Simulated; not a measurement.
# K on Au(111): change of the work function, part 2 of 5

Wanted: Δφ(θ) for K/Au(111), starting from the fcc site.

Plane-wave DFT, PBE, built-in PAW.

So far, work function, upper face (eV): step 2 (the clean slab) 5.16.

## 3. Adsorbate added, k-mesh 4×4×1, coverage 0.111 ML

System of this step: KAu36 (K/Au(111)). The cell holds 37 atoms: 36 Au and 1 K. Cell: a = 8.655 Å, b = 8.655 Å, c = 28.438 Å, α = 90.0°, β = 90.0°, γ = 60.0°. Vacuum lies along c.

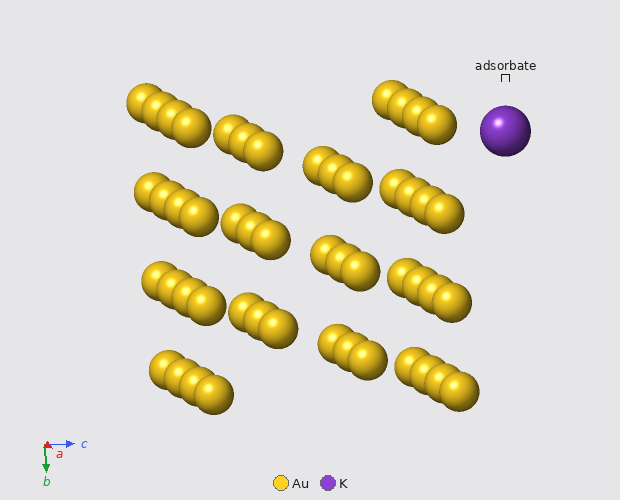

The cell of this step (gold yellow, potassium purple). Some periodic images of atoms are drawn too.

The clean slab as it ended is repeated in the plane and the adsorbate is set on one face; the cell's size fixes the coverage, and the k-mesh shrinks with it to keep the sampling density about even. Adsorbate and upper layers relax, since the dipole depends on the height.

input.yaml reads:

```yaml
crystal:
  lattice:
    - [8.6549870016, 0.0, 0.0]
    - [4.3274935008, 7.4954386128, 0.0]
    - [0.0, 0.0, 28.4378230675]
  atoms:
    - { symbol: Au, position: [0.0, 0.0, 0.3164799211] }
    - { symbol: Au, position: [0.1111111111, 0.1111111111, 0.3993128824] }
    - { symbol: Au, position: [0.2222222222, 0.2222222222, 0.4850088081] }
    - { symbol: Au, position: [0.0, 0.0, 0.57290213] }
    - { symbol: Au, position: [0.0, 0.3333333333, 0.3164799211] }
    - { symbol: Au, position: [0.1111111111, 0.4444444444, 0.3993128824] }
    - { symbol: Au, position: [0.2222222222, 0.5555555556, 0.4850088081] }
    - { symbol: Au, position: [0.0, 0.3333333333, 0.57290213] }
    - { symbol: Au, position: [0.0, 0.6666666667, 0.3164799211] }
    - { symbol: Au, position: [0.1111111111, 0.7777777778, 0.3993128824] }
    - { symbol: Au, position: [0.2222222222, 0.8888888889, 0.4850088081] }
    - { symbol: Au, position: [0.0, 0.6666666667, 0.57290213] }
    - { symbol: Au, position: [0.3333333333, 0.0, 0.3164799211] }
    - { symbol: Au, position: [0.4444444444, 0.1111111111, 0.3993128824] }
    - { symbol: Au, position: [0.5555555556, 0.2222222222, 0.4850088081] }
    - { symbol: Au, position: [0.3333333333, 0.0, 0.57290213] }
    - { symbol: Au, position: [0.3333333333, 0.3333333333, 0.3164799211] }
    - { symbol: Au, position: [0.4444444444, 0.4444444444, 0.3993128824] }
    - { symbol: Au, position: [0.5555555556, 0.5555555556, 0.4850088081] }
    - { symbol: Au, position: [0.3333333333, 0.3333333333, 0.57290213] }
    - { symbol: Au, position: [0.3333333333, 0.6666666667, 0.3164799211] }
    - { symbol: Au, position: [0.4444444444, 0.7777777778, 0.3993128824] }
    - { symbol: Au, position: [0.5555555556, 0.8888888889, 0.4850088081] }
    - { symbol: Au, position: [0.3333333333, 0.6666666667, 0.57290213] }
    - { symbol: Au, position: [0.6666666667, 0.0, 0.3164799211] }
    - { symbol: Au, position: [0.7777777778, 0.1111111111, 0.3993128824] }
    - { symbol: Au, position: [0.8888888889, 0.2222222222, 0.4850088081] }
    - { symbol: Au, position: [0.6666666667, 0.0, 0.57290213] }
    - { symbol: Au, position: [0.6666666667, 0.3333333333, 0.3164799211] }
    - { symbol: Au, position: [0.7777777778, 0.4444444444, 0.3993128824] }
    - { symbol: Au, position: [0.8888888889, 0.5555555556, 0.4850088081] }
    - { symbol: Au, position: [0.6666666667, 0.3333333333, 0.57290213] }
    - { symbol: Au, position: [0.6666666667, 0.6666666667, 0.3164799211] }
    - { symbol: Au, position: [0.7777777778, 0.7777777778, 0.3993128824] }
    - { symbol: Au, position: [0.8888888889, 0.8888888889, 0.4850088081] }
    - { symbol: Au, position: [0.6666666667, 0.6666666667, 0.57290213] }
    - { symbol: K, position: [0.1111111111, 0.1111111111, 0.6835200789] }
kpoints:
  mp_grid: { grid: [4, 4, 1] }
hamiltonian:
  xc: pbe
scf:
  occupations: { method: fermi_dirac, width: 0.1 }
  convergence: { dr2_threshold: 1.0e-08 }
efield:
  axis: 3
  dipole_correction: true
  ramp_position: 0.97
  ramp_width: 0.06
relax:
  f_tol: 0.02
  max_steps: 60
  constraints:
    - { sites: [0, 1, 4, 5, 8, 9, 12, 13, 16, 17, 20, 21, 24, 25, 28, 29, 32, 33] }
output:
  bader: true
  write_potential: true
  write_density: true
  volumetric_format: npy
```

The run is started by

```sh
> dft run input.yaml --threads 4 --pin off --max-ram 12288MiB --backend cpu --events-out ev --progress --plain --runs-dir out
```

Numbers of over 12 decimals in the logs are rounded to 6 here.

The log of the run:

```text
[...]
Crystal: 37 atoms, lattice volume = 1844.845 Å³
Basis set: ecut = 420 eV, 36065 PW (Γ), exchange–correlation on 120×120×384 points (8 copies of the dense FFT grid, shifted against one another)
Bands: 416, of which v1, the nominal top of the filled ones, is band 347 counted from 1 (346 counted from 0)
Symmetry: 6 space group operations
[...]
k-points: 4 of 16 (time reversal used)
[...]
SCF iter   1: F=—  HF=-474909.248970 eV  |F-HF|=—  |Δ(HF+E_count)|=         —  Δρ=2.56e-3  dr2=2.11e0  ethr=1.77e-3  p=1.129 e·Å  D=1.11e-1 V/Å  ΔV_dip=-3.15 eV  dr2_dipole=8.38e-2  V_vac-E_F(+/−)=1.47/4.62 eV  ⟨swp⟩=6.5  Hψ=6536  notcnv=0  defer=137
[...]
SCF iter  10: F=-474909.181110 eV  HF=-474909.181110 eV  |F-HF|=1.43e-8  |Δ(HF+E_count)|=   2.58e-8  Δρ=3.43e-7  dr2=5.30e-9  ethr=1.44e-12  p=1.257 e·Å  D=1.23e-1 V/Å  ΔV_dip=-3.51 eV  dr2_dipole=1.53e-9  V_vac-E_F(+/−)=1.58/5.09 eV  ⟨swp⟩=8.0  Hψ=11309  notcnv=0
SCF 1 converged in 10 iterations: F = -474909.181110 eV  dr2 = 5.30e-9
[...]
relax step   1: F+E_penalty+E_count = -474909.18111007 eV  Δ(F+E_penalty+E_count) = +0.000e0 eV  max|allowed force component| = 7.104e-1 eV/Å  Δτ_max = 0.0000 Å  (10 SCF iters, accepted)
[...]
SCF iter   1: F=—  HF=-474909.283889 eV  |F-HF|=—  |Δ(HF+E_count)|=         —  Δρ=1.58e-3  dr2=6.71e-2  ethr=6.02e-6  p=1.257 e·Å  D=1.23e-1 V/Å  ΔV_dip=-3.51 eV  dr2_dipole=1.42e-2  V_vac-E_F(+/−)=1.60/5.10 eV  ⟨swp⟩=2.8  Hψ=5874  notcnv=0  defer=181
[...]
eigensolver tolerance schedule calibrated: the retry pair's looser diagonalisation under-reported the residual by θ = 0.38 (0.14/decade); ethr = c·dr2/N_el runs at the constant in force after the calibration composes with the one it found (an armed cap, an earlier calibration), c = 5.1e-2
[...]
SCF iter   2: F=—  HF=-474909.285781 eV  |F-HF|=—  |Δ(HF+E_count)|=   1.89e-3  Δρ=1.07e-3  dr2=5.70e-2  ethr=4.96e-6  p=1.209 e·Å  D=1.19e-1 V/Å  ΔV_dip=-3.37 eV  dr2_dipole=8.76e-3  V_vac-E_F(+/−)=1.73/5.10 eV  ⟨swp⟩=3.0  Hψ=3157  notcnv=0  defer=181
[...]
SCF iter   9: F=-474909.276646 eV  HF=-474909.276645 eV  |F-HF|=7.39e-9  |Δ(HF+E_count)|=   6.24e-8  Δρ=3.57e-7  dr2=5.98e-9  ethr=1.00e-12  p=1.182 e·Å  D=1.16e-1 V/Å  ΔV_dip=-3.30 eV  dr2_dipole=1.52e-11  V_vac-E_F(+/−)=1.80/5.10 eV  ⟨swp⟩=10.0  Hψ=10762  notcnv=0
SCF 2 converged in 9 iterations: F = -474909.276646 eV  dr2 = 5.98e-9
relax step   2: F+E_penalty+E_count = -474909.27664550 eV  Δ(F+E_penalty+E_count) = -9.554e-2 eV  max|allowed force component| = 5.465e-1 eV/Å  Δτ_max = 0.1350 Å  (9 SCF iters, accepted)
SCF iter   1: F=—  HF=-474909.345408 eV  |F-HF|=—  |Δ(HF+E_count)|=         —  Δρ=8.19e-4  dr2=2.67e-2  ethr=8.43e-5  p=1.182 e·Å  D=1.16e-1 V/Å  ΔV_dip=-3.30 eV  dr2_dipole=8.63e-3  V_vac-E_F(+/−)=1.81/5.10 eV  ⟨swp⟩=5.0  Hψ=3707  notcnv=0  defer=179
[...]
SCF iter   9: F=-474909.348704 eV  HF=-474909.348704 eV  |F-HF|=5.59e-9  |Δ(HF+E_count)|=   1.43e-8  Δρ=1.79e-7  dr2=1.67e-9  ethr=1.44e-12  p=1.068 e·Å  D=1.05e-1 V/Å  ΔV_dip=-2.98 eV  dr2_dipole=1.59e-10  V_vac-E_F(+/−)=2.12/5.10 eV  ⟨swp⟩=9.2  Hψ=10239  notcnv=0
SCF 3 converged in 9 iterations: F = -474909.348704 eV  dr2 = 1.67e-9
relax step   3: F+E_penalty+E_count = -474909.34870359 eV  Δ(F+E_penalty+E_count) = -7.206e-2 eV  max|allowed force component| = 9.380e-2 eV/Å  Δτ_max = 0.1996 Å  (9 SCF iters, accepted)
[...]
relax step   4: F+E_penalty+E_count = -474909.35180290 eV  Δ(F+E_penalty+E_count) = -3.099e-3 eV  max|allowed force component| = 4.729e-2 eV/Å  Δτ_max = 0.0787 Å  (9 SCF iters, accepted)
SCF iter   1: F=—  HF=-474909.350195 eV  |F-HF|=—  |Δ(HF+E_count)|=         —  Δρ=2.22e-4  dr2=1.41e-3  ethr=1.42e-6  p=1.035 e·Å  D=1.02e-1 V/Å  ΔV_dip=-2.89 eV  dr2_dipole=2.75e-4  V_vac-E_F(+/−)=2.21/5.10 eV  ⟨swp⟩=3.5  Hψ=3214  notcnv=0  defer=181
[...]
SCF iter   7: F=-474909.352778 eV  HF=-474909.352778 eV  |F-HF|=1.08e-8  |Δ(HF+E_count)|=   4.25e-9  Δρ=3.06e-7  dr2=8.61e-9  ethr=1.44e-12  p=1.044 e·Å  D=1.02e-1 V/Å  ΔV_dip=-2.91 eV  dr2_dipole=3.68e-9  V_vac-E_F(+/−)=2.19/5.10 eV  ⟨swp⟩=8.2  Hψ=11354  notcnv=0
SCF 5 converged in 7 iterations: F = -474909.352778 eV  dr2 = 8.61e-9
relax step   5: F+E_penalty+E_count = -474909.35277816 eV  Δ(F+E_penalty+E_count) = -9.753e-4 eV  max|allowed force component| = 3.974e-3 eV/Å  Δτ_max = 0.0198 Å  (7 SCF iters, accepted)
NSCF: frozen V_eff on 4 k-points
[...]
WARN: The output density's exchange-correlation potential varies sharply where the density is thin. Do not read a vacuum level from v_tot or v_xc, or from such a field of the output density. On a cell that repeats whose density bears no net charge and no dipole along the vacuum's axis use v_es (v_loc + v_h of the components); under efield.dipole_correction with no amplitude use v_es + v_field, which holds any externa [...]
SCF converged after 7 iterations
Free energy (F): -474909.352778 eV
[...]
Internal energy: -474908.717059 eV  (E = F + TS)
E sigma→0 (E₀):  -474909.034919 eV
Entropy (-TS):   -0.635719 eV (-17.182 meV/atom)
Fermi energy:    4.579953 eV
Dipole field:    D = 0.102360 V/Å  (p = 1.043588 e·Å, saw-weighted, corrected)
Work function:   Φ+ = 2.1867 eV   Φ− = 5.0976 eV
[...]
--- Forces (eV/Å), atoms counted from 1 ---
  atom   1  Au     0.00305617     0.00176448    -0.48260003
  atom   2  Au     0.00000000     0.00000000     0.44039665
  atom   3  Au    -0.00017359    -0.00010022     0.00035153
  atom   4  Au     0.00028006     0.00016169    -0.00085974
  atom   5  Au    -0.00000000    -0.00352896    -0.48260003
  atom   6  Au     0.01783512     0.01269713     0.47937419
  atom   7  Au    -0.00034268     0.00019785     0.00094495
  atom   8  Au    -0.00000000    -0.00032338    -0.00085974
  atom   9  Au    -0.00282521     0.00163114    -0.47553145
  atom  10  Au    -0.00207848    -0.02179423     0.47937419
  atom  11  Au    -0.00000000     0.00020045     0.00035153
  atom  12  Au    -0.00126919     0.00073277     0.00039997
  atom  13  Au    -0.00305617     0.00176448    -0.48260003
  atom  14  Au     0.01991360     0.00909710     0.47937419
  atom  15  Au    -0.00000000    -0.00039569     0.00094495
  atom  16  Au    -0.00028006     0.00016169    -0.00085974
  atom  17  Au    -0.00132963    -0.00076766    -0.47293546
  atom  18  Au     0.00000000     0.00000000     0.52265617
  atom  19  Au     0.00034268     0.00019785     0.00094495
  atom  20  Au    -0.00070570    -0.00040743    -0.00035409
  atom  21  Au    -0.00000000     0.00153533    -0.47293546
  atom  22  Au     0.00207848    -0.02179423     0.47937419
  atom  23  Au     0.00033937    -0.00019594    -0.00048090
  atom  24  Au     0.00000000     0.00081487    -0.00035409
  atom  25  Au    -0.00000000    -0.00326228    -0.47553145
  atom  26  Au    -0.01991360     0.00909710     0.47937419
  atom  27  Au     0.00017359    -0.00010022     0.00035153
  atom  28  Au     0.00000000    -0.00146554     0.00039997
  atom  29  Au     0.00132963    -0.00076766    -0.47293546
  atom  30  Au    -0.01783512     0.01269713     0.47937419
  atom  31  Au    -0.00000000     0.00039187    -0.00048090
  atom  32  Au     0.00070570    -0.00040743    -0.00035409
  atom  33  Au     0.00282521     0.00163114    -0.47553145
  atom  34  Au     0.00000000     0.00000000     0.44996576
  atom  35  Au    -0.00033937    -0.00019594    -0.00048090
  atom  36  Au     0.00126919     0.00073277     0.00039997
  atom  37  K      0.00000000     0.00000000     0.00397393
  max |Σ_I F_I| component: 4.20e-5 eV/Å
--- Band table (eV) ---
  k-point 0: bands = [... 343 lower, 3.0133, 3.6511, 3.6511, 3.6848, 3.7146, 3.7148, 3.7148, 4.3786, ... 65 higher]
  k-point 1: bands = [... 343 lower, 3.4670, 3.4843, 3.5120, 3.6759, 4.5855, 4.5910, 4.8964, 4.9270, ... 65 higher]
  k-point 2: bands = [... 343 lower, 4.5632, 4.5645, 4.5693, 4.5709, 5.1052, 5.1059, 5.1070, 5.1151, ... 65 higher]
  k-point 3: bands = [... 343 lower, 4.5665, 4.5752, 4.5810, 4.6019, 4.6497, 4.6909, 5.1085, 5.1297, ... 65 higher]
--- Relaxed structure (5 steps of the walk, 5 accepted, 0 SCFs on fresh bases) ---
  F+E_penalty+E_count = -474909.35277816 eV   max|allowed force component| = 3.974e-3 eV/Å
  atoms:
    - { symbol: Au, position: [1.1111113280699718e-11, 1.111111328069972e-11, 0.3164799211] }
    - { symbol: Au, position: [0.111111, 0.111111, 0.3993128824] }
    - { symbol: Au, position: [0.222565, 0.222565, 0.484762] }
    - { symbol: Au, position: [-0.00126831, -0.00126831, 0.572350] }
    - { symbol: Au, position: [1.1111084274872951e-11, 0.333333, 0.3164799211] }
    - { symbol: Au, position: [0.111111, 0.444444, 0.3993128824] }
    - { symbol: Au, position: [0.222628, 0.555353, 0.485792] }
    - { symbol: Au, position: [-0.00126831, 0.335870, 0.572350] }
    - { symbol: Au, position: [-2.2222224060897133e-11, 0.666667, 0.3164799211] }
    - { symbol: Au, position: [0.111111, 0.777778, 0.3993128824] }
    - { symbol: Au, position: [0.222565, 0.888204, 0.484762] }
    - { symbol: Au, position: [0.000171514, 0.666581, 0.574781] }
    - { symbol: Au, position: [0.333333, 1.111111328069972e-11, 0.3164799211] }
    - { symbol: Au, position: [0.444444, 0.111111, 0.3993128824] }
    - { symbol: Au, position: [0.555353, 0.222628, 0.485792] }
    - { symbol: Au, position: [0.335870, -0.00126831, 0.572350] }
    - { symbol: Au, position: [0.333333, 0.333333, 0.3164799211] }
    - { symbol: Au, position: [0.444444, 0.444444, 0.3993128824] }
    - { symbol: Au, position: [0.555353, 0.555353, 0.485792] }
    - { symbol: Au, position: [0.333319, 0.333319, 0.575355] }
    - { symbol: Au, position: [0.333333, 0.666667, 0.3164799211] }
    - { symbol: Au, position: [0.444444, 0.777778, 0.3993128824] }
    - { symbol: Au, position: [0.556280, 0.888527, 0.484976] }
    - { symbol: Au, position: [0.333319, 0.666695, 0.575355] }
    - { symbol: Au, position: [0.666667, -2.2222204306928896e-11, 0.3164799211] }
    - { symbol: Au, position: [0.777778, 0.111111, 0.3993128824] }
    - { symbol: Au, position: [0.888204, 0.222565, 0.484762] }
    - { symbol: Au, position: [0.666581, 0.000171514, 0.574781] }
    - { symbol: Au, position: [0.666667, 0.333333, 0.3164799211] }
    - { symbol: Au, position: [0.777778, 0.444444, 0.3993128824] }
    - { symbol: Au, position: [0.888527, 0.556280, 0.484976] }
    - { symbol: Au, position: [0.666695, 0.333319, 0.575355] }
    - { symbol: Au, position: [0.666667, 0.666667, 0.3164799211] }
    - { symbol: Au, position: [0.777778, 0.777778, 0.3993128824] }
    - { symbol: Au, position: [0.888527, 0.888527, 0.484976] }
    - { symbol: Au, position: [0.666581, 0.666581, 0.574781] }
    - { symbol: K, position: [0.111111, 0.111111, 0.669680] }
--- Bader charges: 37 sites ---
  site symbol  charge [e]  shift [e]
     0     Au     -0.0245     0.0000
     1     Au      0.0293     0.0000
     2     Au      0.0058     0.0000
     3     Au     -0.1555     0.0000
     4     Au     -0.0245     0.0000
     5     Au      0.0307     0.0000
     6     Au      0.0128     0.0000
     7     Au     -0.1555     0.0000
     8     Au     -0.0240     0.0000
     9     Au      0.0307     0.0000
    10     Au      0.0058     0.0000
    11     Au     -0.0731     0.0000
    12     Au     -0.0245     0.0000
    13     Au      0.0307     0.0000
    14     Au      0.0127     0.0000
    15     Au     -0.1555     0.0000
    16     Au     -0.0238     0.0000
    17     Au      0.0314     0.0000
    18     Au      0.0128     0.0000
    19     Au     -0.0914     0.0000
    20     Au     -0.0237     0.0000
    21     Au      0.0307     0.0000
    22     Au      0.0079     0.0000
    23     Au     -0.0914     0.0000
    24     Au     -0.0240     0.0000
    25     Au      0.0307     0.0000
    26     Au      0.0058     0.0000
    27     Au     -0.0731     0.0000
    28     Au     -0.0237     0.0000
    29     Au      0.0307     0.0000
    30     Au      0.0080     0.0000
    31     Au     -0.0914     0.0000
    32     Au     -0.0240     0.0000
    33     Au      0.0285     0.0000
    34     Au      0.0080     0.0000
    35     Au     -0.0731     0.0000
    36      K      0.8235     0.0000
  estimated error of the sums over rays = 2.7e-4 e
```

The job ended after 11 min (4 threads of Arm Neoverse V2, shared host; peak memory 8.4 GiB).

The steps of the relaxation:

```tsv
step	energy less that of the first step (eV)	largest force component (eV/Å)
1	0.0000	0.7104
2	-0.0955	0.5465
3	-0.1676	0.0938
4	-0.1707	0.0473
5	-0.1717	0.0040
```

The run keeps the 6 symmetry operations that it works with, so distortions that break them were not tested.

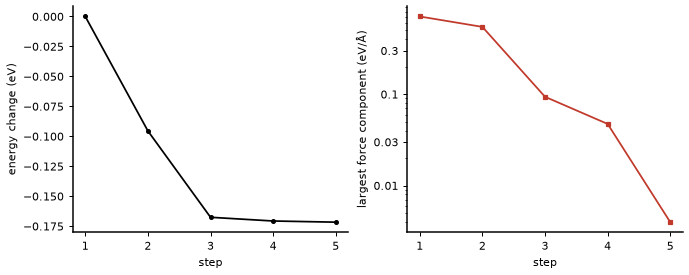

Energy and largest force along the relaxation.

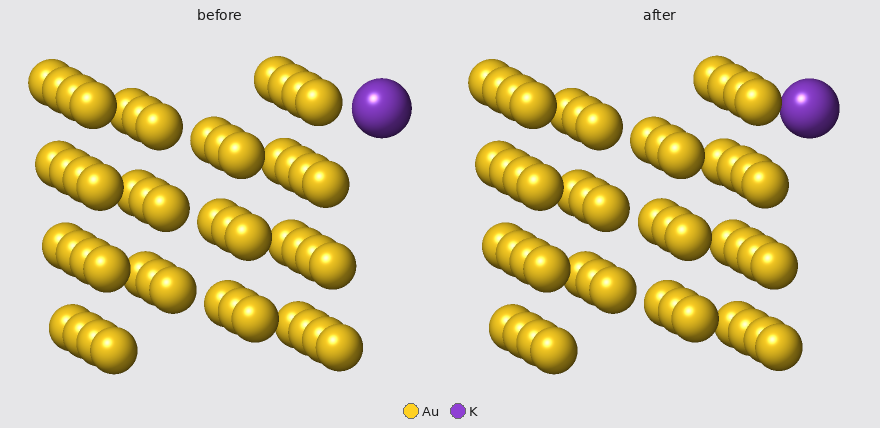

The structure before and after the relaxation, drawn at the same scale.

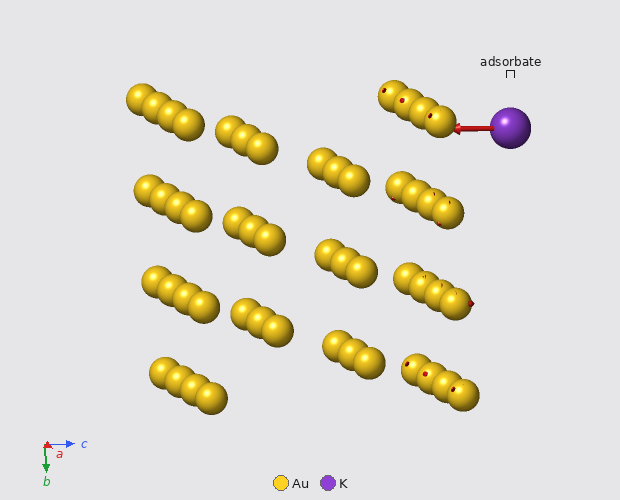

Displacements in the relaxation, exaggerated; the longest in the cell stands for 0.39 Å. Some periodic images of atoms are drawn too.

The atoms that moved most (Å):

```tsv
atom	dx	dy	dz	length
K37	0.000	0.000	-0.394	0.394
Au24	0.000	0.000	0.070	0.070
Au20	0.000	0.000	0.070	0.070
Au32	0.000	0.000	0.070	0.070
Au36	-0.001	-0.001	0.053	0.053
Au12	0.001	-0.001	0.053	0.053
Au28	0.000	0.001	0.053	0.053
Au4	-0.016	-0.010	-0.016	0.025
```

The relaxed structure:

```xyz
37
Lattice="8.6550 0.0000 0.0000 4.3275 7.4954 0.0000 0.0000 0.0000 28.4378" Properties=species:S:1:pos:R:3
Au    0.0000    0.0000    9.0000
Au    1.4425    0.8328   11.3556
Au    2.8894    1.6682   13.7856
Au   -0.0165   -0.0095   16.2764
Au    1.4425    2.4985    9.0000
Au    2.8850    3.3313   11.3556
Au    4.3301    4.1626   13.8149
Au    1.4425    2.5175   16.2764
Au    2.8850    4.9970    9.0000
Au    4.3275    5.8298   11.3556
Au    5.7700    6.6575   13.7856
Au    2.8861    4.9963   16.3455
Au    2.8850    0.0000    9.0000
Au    4.3275    0.8328   11.3556
Au    5.7700    1.6687   13.8149
Au    2.9015   -0.0095   16.2764
Au    4.3275    2.4985    9.0000
Au    5.7700    3.3313   11.3556
Au    7.2099    4.1626   13.8149
Au    4.3273    2.4984   16.3619
Au    5.7700    4.9970    9.0000
Au    7.2125    5.8298   11.3556
Au    8.6597    6.6599   13.7917
Au    5.7700    4.9972   16.3619
Au    5.7700    0.0000    9.0000
Au    7.2125    0.8328   11.3556
Au    8.6505    1.6682   13.7856
Au    5.7700    0.0013   16.3455
Au    7.2125    2.4985    9.0000
Au    8.6550    3.3313   11.3556
Au   10.0975    4.1696   13.7917
Au    7.2127    2.4984   16.3619
Au    8.6550    4.9970    9.0000
Au   10.0975    5.8298   11.3556
Au   11.5353    6.6599   13.7917
Au    8.6539    4.9963   16.3455
K     1.4425    0.8328   19.0442
```

This step gave:

```
energy at zero smearing        : -474909.0349 eV
work function, upper face      : 2.187 eV
work function, lower face      : 5.098 eV
dipole along the normal        : 1.044 e·Å
step between the vacuum levels : -2.911 eV
```

Running mean over 2.356 Å of the planar mean; the ramp of the sawtooth is left out. Electron's electrostatic potential energy less the Fermi level against z:

```tsv
z (Å)	electron's electrostatic potential energy less the Fermi level (eV)
4	5.10
5	5.09
6	5.04
7	4.03
8	-3.46
9	-8.28
10	-8.64
11	-8.72
12	-8.24
13	-8.07
14	-8.42
15	-7.04
16	-8.08
17	-6.27
18	0.899
19	2.08
20	1.81
21	2.15
22	2.18
23	2.19
24	2.19
25	2.19
```

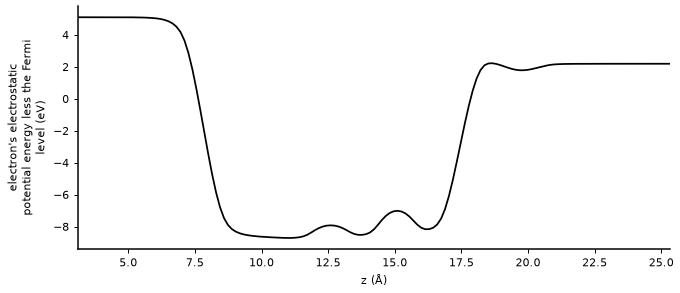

Electron's electrostatic potential energy less the Fermi level against z.

The relaxation took 5 steps and lowered the energy by 0.17 eV; the largest force on the free atoms ends at 0.0040 eV/Å.

The covered face has 2.19 eV, -2.97 eV against the clean one; the bare back face has moved by +0.01 eV, a measure of how thin the slab is.

(Part 2 of 5 ends here.)

[Logs are printed without paths, hosts, clocks, repeated set-up lines and the standing remarks that a program may print on its own settings, such as how far it seeks lower states.]

[Hosts, paths, dates, database ids (printed as entryN), source tags and the programs' standing remarks are cut or masked in the printed files.]

[Maps of the electrostatic potential energy from the program leave out the sawtooth potential of an applied field or a dipole correction, so their vacuum need not be flat; planar profiles and work functions include it.]
